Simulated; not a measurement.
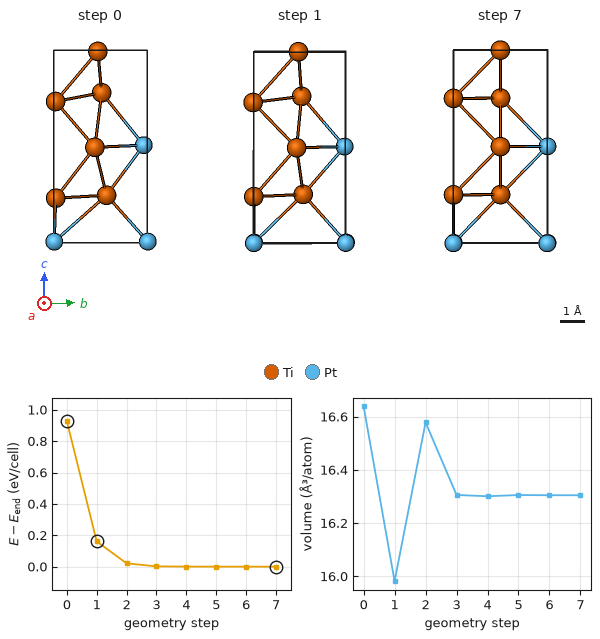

Frames of a relaxation of crystalline Ti₃Pt (built on the Cu3Au (L1_2)_221 type) (coarse preliminary run), marked on the history of the run. A ball-and-stick model of the cell of the calculation, seen along the a axis.

Method: DFT PBE, scalar-relativistic, plane waves, PAW.

The input:
```yaml
crystal:
  lattice:
    - [-4.0931366119, -0.0185335578, -0.0010690507]
    - [-0.0010690507, -0.0006172566, -3.9761890459]
    - [-0.0370671155, -8.1786970009, -0.0012345132]
  atoms:
    - { symbol: Ti, position: [1.0273858798, 0.5126879641, 0.7801804031] }
    - { symbol: Ti, position: [1.032993213, 0.5652255678, 0.2472966364] }
    - { symbol: Ti, position: [0.5160245113, 0.4719877058, 0.9949694236] }
    - { symbol: Ti, position: [0.4550754605, 0.440051183, 0.4964105331] }
    - { symbol: Ti, position: [0.4872325382, 1.0201956835, 0.7345799001] }
    - { symbol: Ti, position: [0.4723760146, 1.0214507619, 0.232388224] }
    - { symbol: Pt, position: [1.0137942324, 0.9626086543, 0.5077223855] }
    - { symbol: Pt, position: [-0.0048818498, 0.0057924795, 0.0064524941] }
basis:
  ecutwfc: 420
kpoints:
  mp_grid: { grid: [6, 6, 4] }
hamiltonian:
  xc: pbe
scf:
  occupations: { method: gaussian, width: 0.1 }
output:
  forces: true
  stress: true
  eigenvalues: true
relax:
  adjacent_minimum: "off"
  f_tol: 0.015
  max_steps: 120
  cell: { stress_tol: 0.15 }
```

Run as
```bash
dft run input.yaml --threads 1 --pin off --max-ram 2560MiB --backend cpu --events-out ev --progress --plain --runs-dir out
```

**Describe the path.**

The run was cut off at its time limit before the relaxation converged, so the last structure is only a point on the way. The largest move relative to the cell is that of Ti4, 0.30 Å roughly along [2 3 0]. Largest moves by element: Ti 0.30 Å, Pt 0.17 Å. The volume changes by −2.0 %, with a 4.093 → 3.988 Å (−2.6 %), b 3.976 → 3.989 Å (+0.3 %), c 8.179 → 8.201 Å (+0.3 %), β 89.5° → 90.1°, γ 90.0° → 90.4°. Some distances before and after: Ti1–Ti4 3.325 → 2.858 Å, Ti2–Ti6 3.157 → 2.811 Å, Ti2–Pt7 3.206 → 2.861 Å, Ti6–Pt7 3.182 → 2.858 Å. Within 0.06 Å the space group is P1 at the start and P4/mmm at the end; at a tighter tolerance it can be lower. Over 7 geometry steps the energy falls by 0.928 eV per cell of the calculation. Largest force component: 1.6 eV/Å at the start, 0.00073 eV/Å at the end. Pressure: 0.83 GPa at the start and 0.00 GPa at the end. Cost: 12 min on 1 thread of Intel(R) Xeon(R) Platinum 8259CL CPU @ 2.50GHz (Skylake/Cascade Lake) (shared host), peak memory 0.77 GiB. From step 0 to 1: Ti2 moves most (0.19 Å), volume −3.9 %, energy −0.767 eV per cell of the calculation. From step 1 to 7: Ti2 moves most (0.16 Å), volume +2.0 %, energy −0.161 eV per cell of the calculation.

| step | E − E(0), meV/atom | largest force component, eV/Å | pressure, GPa | volume, Å³/atom |
| --- | --- | --- | --- | --- |
| 0 | 0.00 | 1.5658 | 0.83 | 16.638 |
| 1 | -95.89 | 0.6400 | 3.88 | 15.982 |
| 2 | -113.36 | 0.0337 | -2.46 | 16.578 |
| 3 | -115.79 | 0.0060 | -0.02 | 16.306 |
| 4 | -115.95 | 0.0012 | 0.02 | 16.301 |
| 5 | -116.01 | 0.0003 | -0.01 | 16.306 |
| 6 | -116.02 | 0.0004 | 0.00 | 16.305 |
| 7 | -116.02 | 0.0007 | 0.00 | 16.305 |
